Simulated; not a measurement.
System: Hf$_{16}$N$_{5}$.

Input

```
crystal:
  lattice:
    - [5.165518, -5.543822, -1.3e-05]
    - [-5.185933, -5.564396, 6.0e-06]
    - [0.010227, 5.554107, -6.502066]
  atoms:
    - { symbol: Hf, position: [0.7235873967, 0.4632014904, 0.5094045235] }
    - { symbol: Hf, position: [0.4632832924, 0.2022006189, 0.9913379931] }
    - { symbol: Hf, position: [0.2214092713, 0.9624719512, 0.5055306141] }
    - { symbol: Hf, position: [0.9647882661, 0.7048544718, 0.9968715682] }
    - { symbol: Hf, position: [0.7873925205, 0.0465849052, 0.5094188268] }
    - { symbol: Hf, position: [0.5296321834, 0.7895141838, 0.9913422581] }
    - { symbol: Hf, position: [0.2856967641, 0.5434331995, 0.5055419276] }
    - { symbol: Hf, position: [0.0336556459, 0.2923987749, 0.9968818035] }
    - { symbol: Hf, position: [0.9213104724, 0.1660851261, 0.2538123041] }
    - { symbol: Hf, position: [0.6612971695, 0.9046493143, 0.7411295008] }
    - { symbol: Hf, position: [0.4232729117, 0.6624985098, 0.2490604348] }
    - { symbol: Hf, position: [0.1706303738, 0.4086611545, 0.7506975351] }
    - { symbol: Hf, position: [0.3340768268, 0.0881003005, 0.2538149635] }
    - { symbol: Hf, position: [0.0814096706, 0.8368616866, 0.7411440062] }
    - { symbol: Hf, position: [0.8273634388, 0.5869366469, 0.2490665946] }
    - { symbol: Hf, position: [0.5816476106, 0.3424064777, 0.7507033574] }
    - { symbol: "N", position: [0.5013110744, 0.5007087454, 0.0010428322] }
    - { symbol: "N", position: [0.2516888121, 0.2510831506, 0.5017998965] }
    - { symbol: "N", position: [0.7485743701, 0.7479776101, 0.4955739293] }
    - { symbol: "N", position: [0.3748464209, 0.874249201, 0.7481200785] }
    - { symbol: "N", position: [0.8766729545, 0.3760688147, 0.7517655197] }
basis:
  ecutwfc: 420
kpoints:
  mp_grid: { grid: [5, 5, 5] }
hamiltonian:
  xc: pbe
scf:
  occupations: { method: gaussian, width: 0.1 }
  n_extra_bands: 10
output:
  forces: true
  stress: true
  eigenvalues: true
  populations: true
  dos:
    method: { smearing: { sigma: 0.1, scheme: gaussian } }
    projected: true
    de: 0.02
  write_density: true
  write_potential: true
  elf: true
  volumetric_format: npy
```

Command:

```sh
dft run input.yaml --threads 4 --pin off --max-ram 9216MiB --backend cpu --events-out ev --progress --plain --runs-dir out
```

Below, planes, directions and counts refer to the conventional cell (a = 10.35 Å, b = 13.00 Å, c = 7.58 Å, α = 90.00°, β = 132.86°, γ = 90.00°).

Space group C2; a generated structure, not necessarily the stable one; computed without spin polarisation.

These are results of an electronic-structure code, DFT PBE, scalar-relativistic, plane waves, PAW, not measurements.

Predict the valence pseudo-density and electron localisation function between the atoms.

Hf–N (2.23 Å): ρ is about 0.55 e/Å³ halfway; the ELF peaks at about 0.80 in the valence shell of N, 0.6 Å from its nucleus, and is about 0.15 at the midpoint; no shared electron pair shows on this line.
Hf–N (2.26 Å): the density is about 0.51 e/Å³ at the midpoint; the ELF peaks at about 0.80 in the valence shell of N, 0.7 Å from its nucleus, and drops to about 0.15 between the two atoms (no localised pair shows between them).
Hf–Hf (3.12 Å): ρ is about 0.18 e/Å³ halfway; the ELF is about 0.10 at the midpoint: no shared electron pair shows on this line.
Hf–Hf (3.19 Å): the density is about 0.16 e/Å³ at the midpoint; the ELF is about 0.15 at the midpoint: no localised pair shows between them.
The ELF has a maximum of about 0.70 in the space between the atoms, on no atom or two-centre bond.

Does the calculation make it a metal, or give it a gap?

It has no gap at the Fermi level in this calculation.

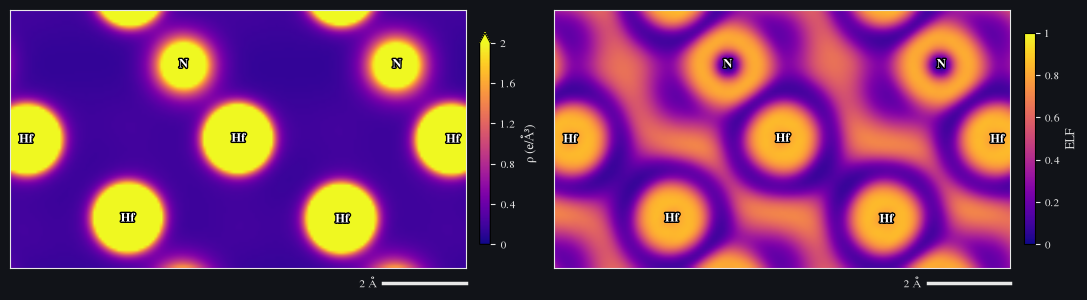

Computed valence pseudo-density and electron localisation function on the (010) plane of the conventional cell, in this order. 

Core electrons are frozen (PAW), and the valence fields are smoothed inside the atomic spheres.

Timing: the PBE single point behind this (21 atoms in its input) took 70 s of wall time on 4 threads of AMD EPYC 9R45 (Zen 5), with a peak memory of 3.8 GiB. The host was shared, so the time is rough. The program was a development build.
